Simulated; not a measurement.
System: Hf (space group Fd-3m).

How it was computed, with an electronic-structure code: plane-wave DFT, scalar-relativistic PAW made under PBE with cores redone for the functional, no dispersion; the given relaxed cell is scaled uniformly, energy at zero smearing counts from the unscaled cell, pressure at the given Fermi-Dirac smearing is positive in compression. All runs: no spin polarisation.

smearing width 0.1 eV.

Settings that differ: r2SCAN: wave cutoff 500 eV, k mesh 10×10×10; PBE: wave cutoff 420 eV, k mesh 9×9×9; V(given) differs: r2SCAN 33.85 Å³/atom, PBE 35.14 Å³/atom.

Predict the pressure against V/V(given), with one curve for each functional. The cases: r2SCAN; PBE.

The fitted equilibrium volumes, smallest first, are r2SCAN 33.59, PBE 35.06 Å³/atom. The fitted bulk moduli, smallest first, are r2SCAN 25.3, PBE 28.8 GPa. For r2SCAN, the pressure falls from 3.59 GPa at V/V(given) 0.88 to −2.66 GPa at 1.12, and changes sign near 1.00. For PBE, the pressure falls from 4.15 GPa at V/V(given) 0.88 to −3.02 GPa at 1.12, and changes sign near 1.00.

r2SCAN:
```
V/V(given)  pressure (GPa)
      0.88            3.59
      0.92            2.19
      0.96            1.00
      1.00           -0.02
      1.04           -0.95
      1.08           -1.83
      1.12           -2.66
```

PBE:
```
V/V(given)  pressure (GPa)
      0.88            4.15
      0.92            2.58
      0.96            1.23
      1.00            0.01
      1.04           -1.10
      1.08           -2.12
      1.12           -3.02
```

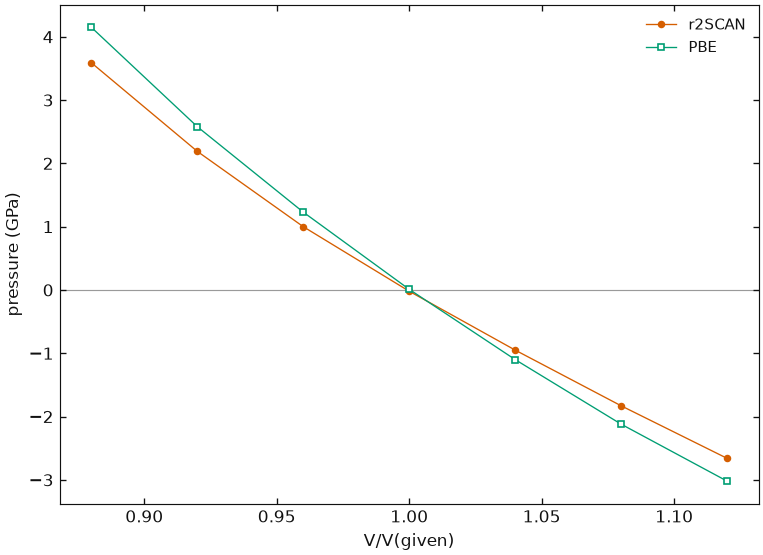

Wall time of the runs with 2 atoms in the input: PBE equation of state (7 runs), 5.5 to 6.9 s each; r2SCAN equation of state (7 runs), 16 to 28 s each. They ran on one thread of Intel Xeon Platinum 8259CL (Skylake/Cascade Lake). Launch command: `dft run input.yaml --threads 1 --pin off --max-ram 3584MiB --backend cpu --events-out ev --progress --plain --runs-dir out`. This isn't a like-for-like benchmark. The hosts were shared with other jobs. The program was a development build.
